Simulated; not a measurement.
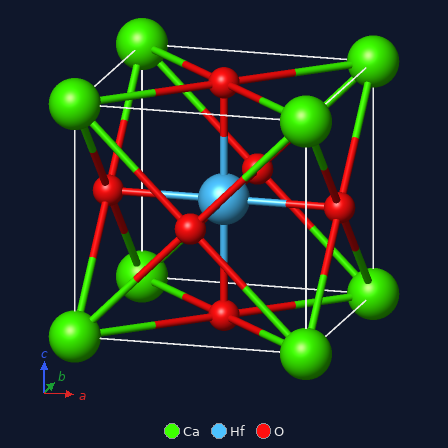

System: CaHfO₃, space group Pm-3m (No. 221) (cell built by us, not taken from a database). The picture shows the conventional cell.

Structure:
```yaml
crystal:
  lattice:
    - [4.07335, 0.00000, 0.00000]
    - [0.00000, 4.07335, 0.00000]
    - [0.00000, 0.00000, 4.07335]
  atoms:
    - { symbol: Ca, position: [0.00000, 0.00000, 0.00000] }
    - { symbol: Hf, position: [0.50000, 0.50000, 0.50000] }
    - { symbol: O, position: [0.50000, 0.50000, 0.00000] }
    - { symbol: O, position: [0.50000, 0.00000, 0.50000] }
    - { symbol: O, position: [0.00000, 0.50000, 0.50000] }
```

Calculation: perturbation theory at the zone centre of a relaxed insulator, optical modes (intensities summed over a level), dielectric tensors and Born charges, a negative frequency is imaginary, spin-unpolarised plane waves. Level: PBEsol.

| setting | value |
| --- | --- |
| periodic directions | 3 |
| potentials | PAW |
| wave cutoff | 420 eV |
| k mesh | 6×6×6 |

What does the calculation give for the infrared spectrum of the zone-centre phonons?

Six modes are imaginary, the softest at 168.3i cm⁻¹, so the structure is dynamically unstable. The strongest infrared line is at 628.1 cm⁻¹, followed by 188.1 (25 % of it).

| frequency (cm⁻¹) | degeneracy | infrared ((debye/Å)²/amu) |
| --- | --- | --- |
| −168.3 | 3 | 56.5 |
| −88.3 | 3 | 0 |
| 188.1 | 3 | 18.3 |
| 628.1 | 3 | 72.5 |

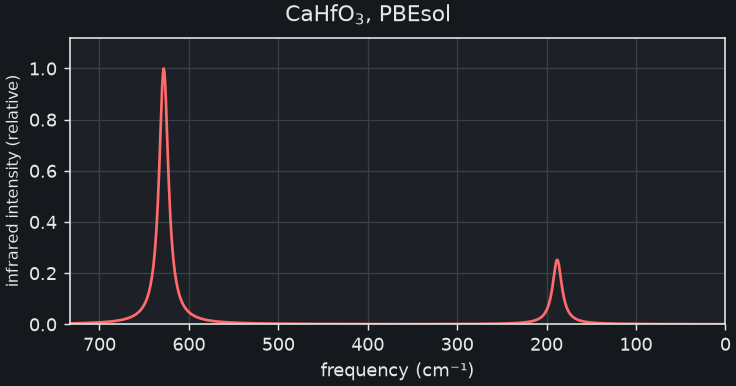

Lines are broadened by Lorentzians of 13 cm⁻¹ full width; the spectrum is scaled to its strongest line. These are zero-field (TO) frequencies; inactive modes don't show. Modes with imaginary frequency are left out of the spectrum.

Time and hardware: the PBEsol phonon run behind this took 70 s on 2 threads (processor not recorded). The command was `dft run input.yaml --threads 2 --pin off --max-ram 18432MiB --backend cpu --events-out ev --progress --plain --runs-dir out`. The program was a development build.
